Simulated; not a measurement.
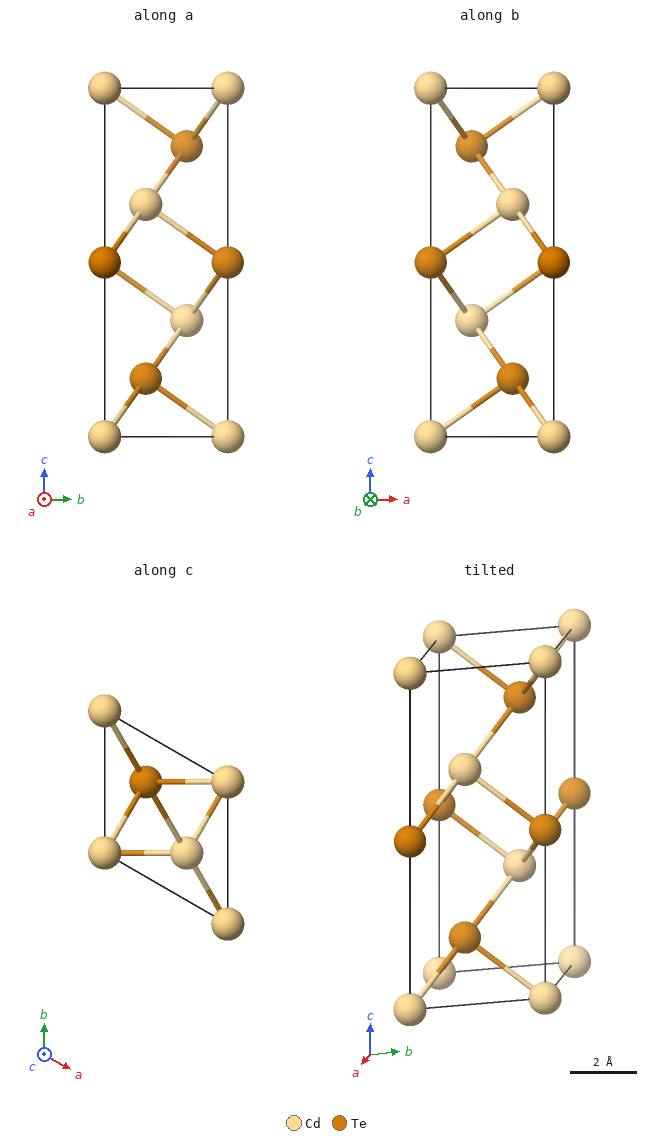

The image is a ball-and-stick drawing of a crystal, viewed along the a axis, along the b axis, along the c axis and slightly off an axis. The unit cell is outlined; an atom on or near a face, edge or corner is repeated at each equivalent position.

Lattice parameters: a = 4.3294 Å, b = 4.3294 Å, c = 10.6159 Å, α = 90.000°, β = 90.000°, γ = 120.000°.

Q: Write down what is shown as a CIF in P1 with every atom of the cell.

A:
```cif
data_structure
_symmetry_space_group_name_H-M 'P 1'
_symmetry_Int_Tables_number 1
_cell_length_a 4.3294
_cell_length_b 4.3294
_cell_length_c 10.6159
_cell_angle_alpha 90.000
_cell_angle_beta 90.000
_cell_angle_gamma 120.000
_cell_volume 172.32
loop_
_atom_site_label
_atom_site_type_symbol
_atom_site_fract_x
_atom_site_fract_y
_atom_site_fract_z
_atom_site_occupancy
Cd1 Cd 0.0000 0.0000 0.0000 1
Te1 Te 0.6667 0.3333 0.1667 1
Cd2 Cd 0.3333 0.6667 0.3333 1
Te2 Te 0.0000 0.0000 0.5000 1
Cd3 Cd 0.6667 0.3333 0.6667 1
Te3 Te 0.3333 0.6667 0.8333 1
```

The structure comes from a structure type filled with these elements by a generator (whether the compound takes this form wasn't checked). Earlier steps of the study may have refined or changed the cell and positions. It went into a calculation with the program.

Cost: the PBE single point behind this (6 atoms in its input) took 6.9 min of wall time on one thread of Intel Xeon at 2.5 GHz (Skylake/Cascade Lake), with a peak memory of 2.2 GiB. The command was `dft run input.yaml --threads 1 --pin off --max-ram 2560MiB --backend cpu --events-out ev --progress --plain --runs-dir out`. The host was shared with other jobs. The program was a development build.
